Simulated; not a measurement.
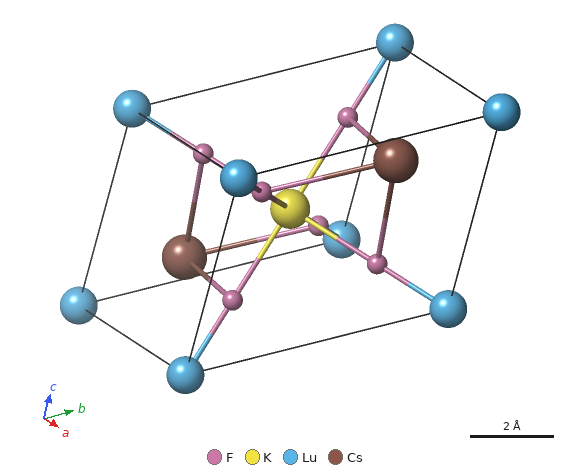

Drawn in the ball-and-stick manner and seen slightly off an axis. Atoms at the boundary of the simulation cell (the box) are drawn once for each face, edge or corner they touch.

```xyz
10
Lattice="0.0000 4.7715 4.7715 4.7715 0.0000 4.7715 4.7715 4.7715 0.0000" Properties=species:S:1:pos:R:3 pbc="T T T"
F     2.1472    4.7715    4.7715
F     4.7715    2.1472    4.7715
F     7.3959    4.7715    4.7715
F     4.7715    7.3959    4.7715
F     4.7715    4.7715    2.1472
F     4.7715    4.7715    7.3959
K     4.7715    4.7715    4.7715
Lu    0.0000    0.0000    0.0000
Cs    2.3858    2.3858    2.3858
Cs    7.1573    7.1573    7.1573
```

Computational set-up: DFT, PAW plane waves, PBE, wavefunction cutoff 420 eV, k-grid 5×5×5, Gaussian smearing of 0.024 eV, no spin polarisation.

What charge does Bader's analysis assign to each element?

Cs +0.91 e; K +0.88 e; Lu +2.27 e; F -0.83 e.

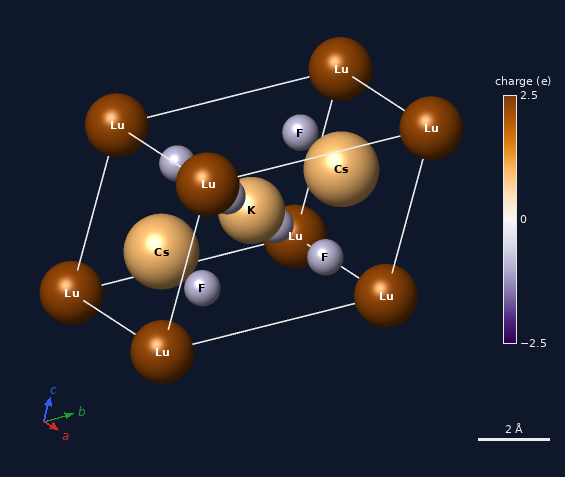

The atoms coloured by those charges.

Shown is a generated cell, made by putting these elements into a known structure type (the compound may or may not exist in this form), as it stood before any relaxation. It went into a calculation with the program.

The run behind this (10 atoms in its input) took 73 s (wall time) on one thread (processor not recorded). The program was a development build.
